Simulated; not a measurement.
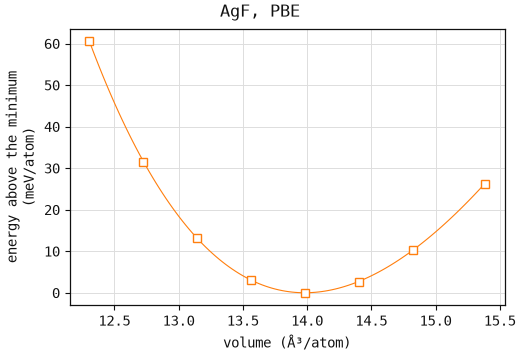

The plot gives the computed energy above the minimum against volume for AgF, space group Pm-3m (No. 221) (cell built by us, not taken from a database).

Structure:
```
CELL_PARAMETERS angstrom
3.03548 0.00000 0.00000
0.00000 3.03548 0.00000
0.00000 0.00000 3.03548
ATOMIC_POSITIONS crystal
Ag 0.00000 0.00000 0.00000
F 0.50000 0.50000 0.50000
```

Method: third-order Birch-Murnaghan fit to density functional energies at scaled volumes of the given relaxed cell, shape and atoms relaxed at each volume (as far as symmetry leaves them free); energies count from the fitted minimum; plane waves with PAW datasets, Γ-centred k mesh. Level: PBE, no spin polarisation.

```
       setting     value
   wave cutoff    420 eV
        k mesh  18×18×18
   occupations  Gaussian
smearing width    0.1 eV
```

From this curve and the settings, what does the calculation give for the pressure at the same points?

The pressure falls from 13.26 GPa at volume 12.306 Å³/atom to −5.42 GPa at 15.383 Å³/atom, and changes sign near 13.98 Å³/atom.

```tsv
volume (Å³/atom)	pressure (GPa)
12.306	13.26
12.726	8.92
13.146	5.35
13.565	2.40
13.985	-0.03
14.404	-2.03
14.824	-3.68
15.383	-5.42
```

Note: no spin polarisation, a magnetic state may lie lower.

Wall-clock times with 2 atoms in the input, where recorded: PBE single point (7 runs), 2.1 to 3.2 s each; PBE cell relaxation, 6.4 s. They ran on one thread of Intel Xeon 6975P-C (Granite Rapids). The times give a sense of scale, and aren't a controlled comparison. The hosts were shared with other jobs. The program was a development build.
